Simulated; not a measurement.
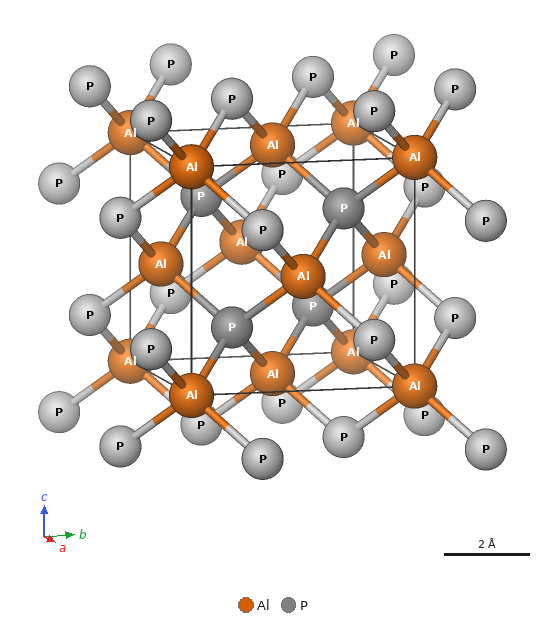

Figure 1. The structure as given in the input (ball-and-stick view of the cell 4 times as large as that of the calculation, set on its symmetry axes, seen slightly off an axis; neighbours outside the cell are drawn fainter). An atom can appear more than once, as a periodic image. Near neighbours in the periodic cell (some may lie outside the picture): Al has 4 P at 2.37 Å; P has 4 Al at 2.37 Å.

## AlP: Wannier-function calculation

AlP (F-43m, 2 atoms in the cell), computed with maximally localised Wannier functions of PBE bands, plane waves, PAW, no spin polarisation.

The structure was built on a prototype by a generator. The geometry comes from this level: r2SCAN. It belongs to a series of runs on one base structure; here: cation s and anion p, disentangled.

What the program printed:
```
scf.n_extra_bands = 6 over 4 filled bands (N_el = 8.0): the run solves 10 bands
Engine: dft, aarch64-unknown-linux-gnu
Pseudopotentials: kind: paw
Pseudopotential: Al, paw, valence charge 3, recommended cutoff 420 eV (normal), Al.paw
Pseudopotential: P, paw, valence charge 5, recommended cutoff 420 eV (normal), P.paw
Functional definition: PBE
  parameter kappa = 0.804
  parameter beta = 0.06672455060314922
  exchange = pbe_x(kappa = kappa, mu = beta*pi^2/3)
  correlation = pbe_c(beta = beta)
Crystal: 2 atoms, lattice volume = 41.108 Å³
Basis set: ecut = 420 eV, 821 PW (Γ)
Bands: 10, of which v1, the nominal top of the filled ones, is band 4 counted from 1 (3 counted from 0)
Symmetry: 24 space group operations
Space group: F-43m (ITA 216), of the structure as read, at distance tolerance 3.5e-5 Å
k-points: 16 of 216 (time reversal used)
Non-local potential: Al, projectors of the file, l = 0: 2, l = 1: 2, l = 2: 1
Non-local potential: P, projectors of the file, l = 0: 2, l = 1: 2, l = 2: 2
PAW form: soft (Blöchl's): semilocal exchange-correlation on the pseudo side does not see the compensation charge
PAW one-centre angular grid: Al, 110 points (default); XC on 64 Gauss nodes
PAW one-centre angular grid: P, 110 points (default); XC on 64 Gauss nodes
Initial density: superposition of atomic densities (neutral atoms: chi_scale 0, normalization atom), corrected by the library's trained network
Initial wavefunctions: pseudopotential atomic-orbital guess
Functional: x = pbe(κ = 0.804, μ = 0.2195149727645171), c = pbe(β = 0.06672455060314922)
SCF iter   1: F=—  HF=-1294.433176 eV  |F-HF|=—  |Δ(HF+E_count)|=         —  Δρ=1.07e-3  dr2=7.56e-4  ethr=1.77e-3  ⟨swp⟩=5.4  Hψ=1034  notcnv=0  defer=60
preconditioner: auto → none  [insulator: Δε(μ)=1.586 eV  Ē_g=11.443 eV  n_scr=8 (ndim 8)  ℏωp=16.4 eV  f_vac=0.000  ε∞_Penn≈3.0]
SCF iter   2: F=—  HF=-1294.432940 eV  |F-HF|=—  |Δ(HF+E_count)|=   2.36e-4  Δρ=3.43e-4  dr2=3.75e-5  ethr=9.45e-6  ⟨swp⟩=2.8  Hψ=387  notcnv=0  defer=63
SCF iter   3: F=—  HF=-1294.432990 eV  |F-HF|=—  |Δ(HF+E_count)|=   4.99e-5  Δρ=1.38e-4  dr2=4.63e-6  ethr=4.69e-7  ⟨swp⟩=2.1  Hψ=195  notcnv=0  defer=59
SCF iter   4: F=—  HF=-1294.432999 eV  |F-HF|=—  |Δ(HF+E_count)|=   8.27e-6  Δρ=2.79e-5  dr2=5.26e-7  ethr=5.79e-8  ⟨swp⟩=2.2  Hψ=198  notcnv=0  defer=61
iter 5 did not close the SCF: its close was put off for the readings that it lacked (scf_convergence_deferred on its scf_iter line)
SCF iter   5: F=-1294.432998 eV  HF=-1294.432998 eV  |F-HF|=1.21e-9  |Δ(HF+E_count)|=   2.05e-7  Δρ=1.81e-6  dr2=1.18e-9  ethr=6.58e-9  ⟨swp⟩=2.5  Hψ=191  notcnv=0  defer=60
SCF iter   6: F=-1294.432998 eV  HF=-1294.432998 eV  |F-HF|=4.29e-10  |Δ(HF+E_count)|=  9.83e-10  Δρ=1.23e-6  dr2=8.91e-10  ethr=1.47e-11  ⟨swp⟩=6.9  Hψ=1213  notcnv=0
SCF 1 converged in 6 iterations: F = -1294.432998 eV  dr2 = 8.91e-10
  greatest PAW one-centre occupation: 0.780 electrons in one spin orbital (limit 2), on the P atom at site 1 (counted from 0), in its partial waves of l = 0
NSCF: frozen V_eff on 62 k-points
NSCF: frozen V_eff on 19 k-points
the Wannier pass solved 19 of the 216 points of its mesh, and has the states at the others by symmetry: states obtained by the crystal's operations at points that were solved too leave a residual of 2.09e-13 eV (read by the count's bands and the next), within 6.67e-6 eV
NSCF: frozen V_eff on 19 k-points
the Wannier pass solved 19 of the 216 points of its mesh, and has the states at the others by symmetry: states obtained by the crystal's operations at points that were solved too leave a residual of 1.90e-13 eV (read by the count's bands and the next), within 6.67e-6 eV
NSCF: frozen V_eff on 19 k-points
the Wannier pass solved 19 of the 216 points of its mesh, and has the states at the others by symmetry: states obtained by the crystal's operations at points that were solved too leave a residual of 1.83e-13 eV (read by the count's bands and the next), within 6.67e-6 eV
SCF converged after 6 iterations
Free energy (F): -1294.432998 eV
Harris-Foulkes:  -1294.432998 eV  (|F-HF|=4.29e-10)
Internal energy: -1294.432998 eV  (E = F + TS)
E sigma→0 (E₀):  -1294.432998 eV
Fermi energy:    4.951956 eV
--- Per-component energies (eV) ---
  E_band       = 4.290813
  E_kinetic    = 93.661490
  E_local      = -83.009376  (includes V_loc(G=0)·N_el)
  E_nonlocal   = 44.567003
  E_hartree    = 25.202189
  E_xc         = -101.480110
  E_vxc        = -89.983462  (∫ρ·V_xc dr)
  E_paw        = -1036.893935  (= ΣΔE_a)
  E_vpaw       = -11.349067  (= ΣTr[D̂ρ^β])
  E_aug_tail   = 0.000001  (compensation charges beyond the density's cutoff)
  E_ewald      = -236.480259
  E_smearing   = -0.000000  (= −TS)
  E_closure    = -0.000000  (closes the sum)
  Σ components = -1294.432998   (vs F -1294.432998, Δ=0.00e0)
--- Band table (eV; the first three rows and the last of 16) ---
  k-point 0: bands = ["-6.4904", "4.9520", "4.9520", "4.9520", "8.1721", "9.4982", "9.4982", "9.4982", "13.7301", "13.7301"]
  k-point 1: bands = ["-6.1910", "3.0903", "4.7124", "4.7124", "8.5322", "9.9274", "9.9274", "10.5589", "13.1062", "13.1062"]
  k-point 2: bands = ["-5.4130", "0.6484", "4.3447", "4.3447", "7.9681", "9.9851", "9.9851", "12.8308", "14.0246", "14.0246"]
  k-point 15: bands = ["-4.1486", "-0.0575", "2.0804", "2.3210", "8.2700", "9.2472", "12.5581", "12.8991", "16.1081", "16.7828"]
Wannier search: line search 1 of at most 3000: gauge-dependent spread (as the search counts it) 1.0621321 Å², largest recent change 7.5e-1 Å² and fall left 3.9e-3 Å² against conv_tol 1.0e-8 Å², 0 stops escaped
WARN: [file] by an estimate from the overlaps, the levels of the selected subspace lie 0.028 eV from the frozen bands on average, midway between mesh points. Up to 0.02 eV counts as a good interpolation. More projections, another frozen window or a finer output.wannier.kmesh can bring them closer
```

File rho_z.tsv:
```
# z_ang	rho[e/angstrom^3]
# format = dft-planar-average/11
# lattice	0.000000000	2.739257209	2.739257209
# lattice	2.739257209	0.000000000	2.739257209
# lattice	2.739257209	2.739257209	0.000000000
# sites	2
# site	13	0.000000000	0.000000000	0.000000000
# site	15	1.369628605	1.369628605	1.369628605
0.000000	2.226966e-1
0.143478	2.570452e-1
0.286955	2.860227e-1
0.430433	3.049709e-1
0.573910	3.120371e-1
0.717388	3.085546e-1
0.860865	2.975539e-1
1.004343	2.824397e-1
1.147821	2.665128e-1
1.291298	2.519099e-1
1.434776	2.381425e-1
1.578253	2.225756e-1
1.721731	2.031222e-1
1.865209	1.804282e-1
2.008686	1.573804e-1
2.152164	1.369206e-1
2.295641	1.206727e-1
2.439119	1.090064e-1
2.582596	1.015523e-1
2.726074	9.770691e-2
2.869552	9.698849e-2
3.013029	9.929413e-2
3.156507	1.052448e-1
3.299984	1.161759e-1
3.443462	1.334751e-1
3.586940	1.577438e-1
3.730417	1.882530e-1
```

File v_z.tsv:
```
# z_ang	v_es[eV]	v_tot[eV]
# format = dft-planar-average/11
# xc	pbe
# density_cutoff_ev	1680
# datasets	Al=:simpson_from_first_knot:soft	P=:simpson_from_first_knot:soft
# lattice	0.000000000	2.739257209	2.739257209
# lattice	2.739257209	0.000000000	2.739257209
# lattice	2.739257209	2.739257209	0.000000000
# sites	2
# site	13	0.000000000	0.000000000	0.000000000
# site	15	1.369628605	1.369628605	1.369628605
0.000000	1.007175e0	-9.523773e0
0.143478	-1.144248e-1	-1.097925e1
0.286955	-1.513340e0	-1.258156e1
0.430433	-2.940369e0	-1.408486e1
0.573910	-4.068901e0	-1.519137e1
0.717388	-4.632730e0	-1.567036e1
0.860865	-4.529498e0	-1.544666e1
1.004343	-3.835938e0	-1.457114e1
1.147821	-2.706588e0	-1.314676e1
1.291298	-1.249445e0	-1.128746e1
1.434776	4.895277e-1	-9.090915e0
1.578253	2.408539e0	-6.719256e0
1.721731	4.284810e0	-4.407935e0
1.865209	5.854271e0	-2.403358e0
2.008686	6.944859e0	-9.101392e-1
2.152164	7.561758e0	5.190474e-2
2.295641	7.821368e0	5.859101e-1
2.439119	7.789595e0	7.251346e-1
2.582596	7.479331e0	4.913194e-1
2.726074	6.882740e0	-1.308643e-1
2.869552	6.025635e0	-1.112145e0
3.013029	5.041985e0	-2.269548e0
3.156507	4.121367e0	-3.505527e0
3.299984	3.386397e0	-4.793598e0
3.443462	2.825175e0	-6.019133e0
3.586940	2.333270e0	-7.153621e0
3.730417	1.783129e0	-8.282380e0
```

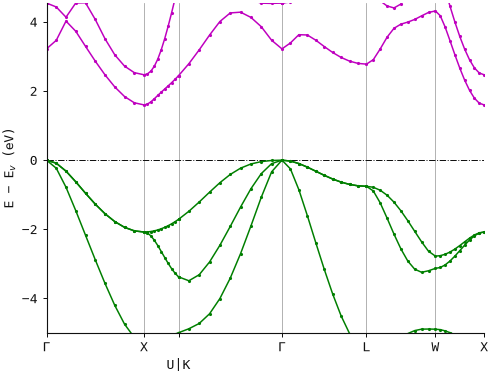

Figure 2. Band structure along Γ–X–U|K–Γ–L–W–X, with energies from the valence-band top. There is a gap of 1.60 eV on this path, indirect, from Γ to X.

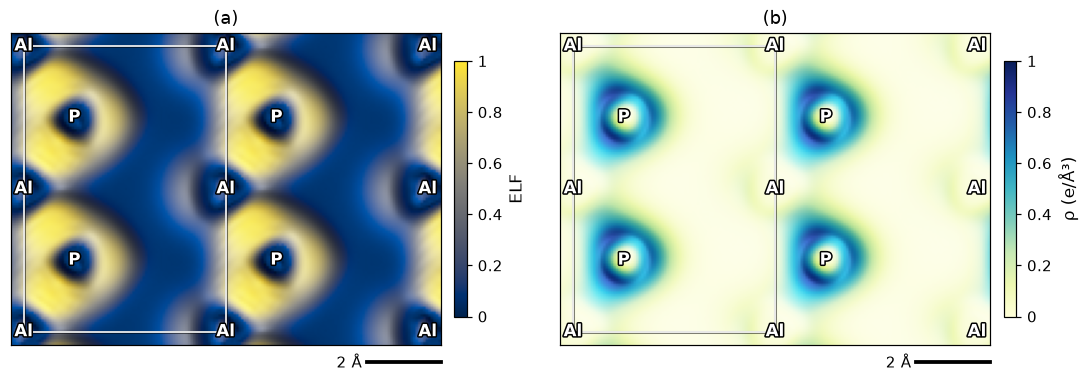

Figure 3. (a) electron localisation function; (b) valence electron density on the (110) plane of the conventional cell. Atoms in the plane: Al and P. Away from the nuclei the density in this plane falls to 0.02 e/Å³ at its lowest. Core electrons are frozen (PAW), so the fields are smoothed inside the atomic spheres.

The run was set up as follows.

The input:
```yaml
crystal:
  lattice:
    - [0.0, 2.7392572093, 2.7392572093]
    - [2.7392572093, 0.0, 2.7392572093]
    - [2.7392572093, 2.7392572093, 0.0]
  atoms:
    - { symbol: Al, position: [0.0, 0.0, 0.0] }
    - { symbol: P, position: [0.25, 0.25, 0.25] }
kpoints:
  mp_grid: { grid: [6, 6, 6] }
  band_path:
    path:
      - [[0.0, 0.0, 0.0], [-0.5, -0.5, -4.840198522671e-17], [-0.375, -0.375, 0.25]]
      - [[-0.375, -3.28076096366e-17, 0.375], [0.0, 0.0, 0.0], [-4.107724114287e-17, -5.737744682164e-18, 0.5], [-0.5, -0.25, 0.25], [-0.5, -0.5, -4.840198522671e-17]]
    npoints: 10
hamiltonian:
  xc: pbe
scf:
  occupations: { method: fixed }
  n_extra_bands: 6
output:
  forces: false
  stress: false
  eigenvalues: true
  wannier:
    kmesh: [6, 6, 6]
    projections: [{ species: Al, l: s, shell: 3 }, { species: P, l: p, shell: 3 }]
    minimise: true
    write_hr: true
    conv_tol: 1.0e-08
    max_iter: 3000
    disentanglement: { window: [-5.05, 18.55], frozen_window: [-0.05, 7.35] }
  write_density: true
  write_potential: true
  elf: true
  volumetric_format: npy
```

File wannier.win:
```
! dft wannier90 interface
! projections by site (counted from 0) and shell: 0 3S, 1 3P
! states of the run's bands (counted from 1): 1-14
num_bands = 14
num_wann  = 4
num_iter  = 2000
conv_tol = 1e-8
conv_window = 5
dis_win_min = -5.05
dis_win_max = 18.55
dis_froz_min = -0.05
dis_froz_max = 7.35
dis_num_iter = 10000
guiding_centres = true
write_hr = true

begin unit_cell_cart
Ang
                      0.0             2.7392572093             2.7392572093
             2.7392572093                      0.0             2.7392572093
             2.7392572093             2.7392572093                      0.0
end unit_cell_cart

begin atoms_frac
Al                       0.0                      0.0                      0.0
P                       0.25                     0.25                     0.25
end atoms_frac

mp_grid = 6 6 6
```

Launch command:
```bash
dft run input.yaml --threads 4 --pin off --max-ram 3686MiB --backend cpu --events-out ev --progress --plain --runs-dir out
```

Summary:

```tsv
quantity	value
outcome	converged
space group (tolerance 0.01 Å)	F-43m (216)
electrons treated	8
free energy	−1294.4330 eV
total spread of the Wannier functions	12.198 Å²
Fermi energy	4.952 eV
gap on the k-point mesh	1.60 eV
hardware	4 threads of Arm Neoverse V1, 24 GiB of memory available, shared host
wall time	2 s (CPU time 6.6 s)
peak memory	0.31 GiB
```
